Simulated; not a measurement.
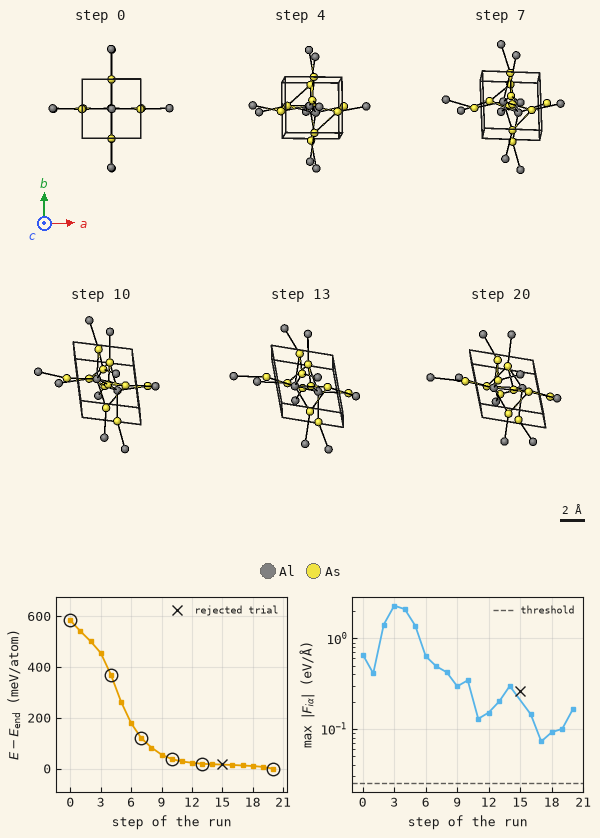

Frames of a relaxation of crystalline AlAs₃ (a generated structure, set up in P1) (coarse preliminary run), marked on the history of the run. A ball-and-stick model of the cell of the calculation, reduced to other axes, seen along the c axis. Lengths and directions refer to the drawn axes.

Computed with DFT PBE, scalar-relativistic, plane waves, PAW. Settings: plane-wave cutoff 420 eV; k-point mesh 4 × 4 × 2; occupations gaussian; smearing width 0.2 eV; no spin polarisation; cell and atoms relaxed; force threshold 0.025 eV/Å; at most 60 steps.

What happens along the run?

Answer. The run was cut off at its time limit before the relaxation converged, so the last structure is only a point on the way. An Al atom moves most relative to the cell: 1.33 Å along [3 2 −1]. By element the largest moves are Al 1.33 Å, As 0.83 Å. Cell: a 4.915 → 5.402 Å (+9.9 %), b 4.989 → 4.646 Å (−6.9 %), c 9.857 → 9.280 Å (−5.9 %), α 89.1° → 74.6°, β 89.6° → 92.7°, γ 89.9° → 110.5°. Volume −13.1 %. Among the contacts that change: As–As 3.473 → 2.519 Å, As–As 3.420 → 2.477 Å, As–As 3.435 → 2.508 Å, As–As 3.416 → 2.524 Å. Among the angles between lasting bonds that change: As–Al–As 177.2° → 115.5°, As–Al–As 177.4° → 125.9°, Al–As–Al 177.4° → 125.9°. The space group stays P1 (No. 1). The energy falls by 583 meV per atom in 19 accepted moves (20 points after the start). The largest force component goes from 0.66 to 0.16 eV/Å. The pressure goes from −1.10 to −0.15 GPa. The line search rejected the trial step at point 15 of the run, counted from 0. The run took 9.8 min on 1 thread of Arm Neoverse V1, on a shared host, peak memory 0.52 GiB. From step 0 to 4: an As atom moves most (0.67 Å), volume −12.8 %, energy −213 meV per atom. From step 4 to 7: an As atom moves most (0.51 Å), volume +4.3 %, energy −250 meV per atom. From step 7 to 10: As atoms move most (0.40 Å), volume +3.9 %, energy −82.4 meV per atom. From step 10 to 13: an Al atom moves most (0.38 Å), volume −3.7 %, energy −18.8 meV per atom. From step 13 to 20: an Al atom moves most (0.66 Å), volume −4.5 %, energy −18.9 meV per atom.
